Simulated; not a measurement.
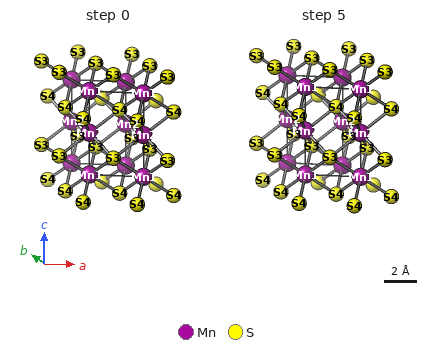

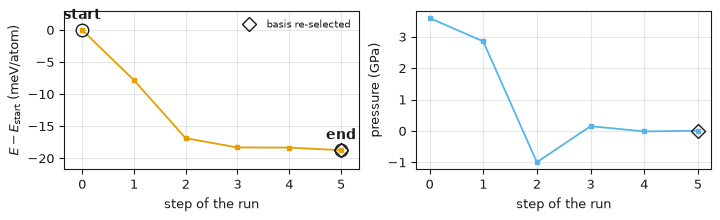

First and last geometry of a relaxation of a crystal of MnS (built on the nickel arsenide type), with the history of the run. A ball-and-stick model of the cell of the calculation, seen slightly off an axis.

Theory: DFT PBE, scalar-relativistic, plane waves, PAW. Settings: plane-wave cutoff 420 eV; k-point mesh 12 × 12 × 8; occupations gaussian; smearing width 0.1 eV; collinear spin; cell and atoms relaxed; force threshold 0.01 eV/Å; at most 80 steps.

Did the run converge, and what did it change?

Answer. It converged. The energy falls by 18.7 meV per atom in 4 accepted moves (5 points after the start). All forces vanish by symmetry, so only the cell relaxes. Pressure: 3.60 GPa at the start and 0.01 GPa at the end. At 1 point the geometry stayed and the basis and grid were re-selected for the new cell (energy shift of 0.4 meV per atom at most each time). No atom moves by more than 0.005 Å relative to the cell. The drawn cell changes as follows: a = b 3.535 → 3.608 Å (+2.0 %), c 5.480 → 5.754 Å (+5.0 %); the volume changes by +9.3 %. Among the contacts that change: Mn1–Mn2 2.740 → 2.877 Å, Mn1–S3 2.458 → 2.531 Å. The space group stays P6_3/mmc (No. 194). The run may lie on a higher electronic state than the lowest, so the end point isn't shown to be the ground-state structure. The run took 2.2 min on 1 thread of Arm Neoverse V2, on a shared host, peak memory 0.54 GiB.
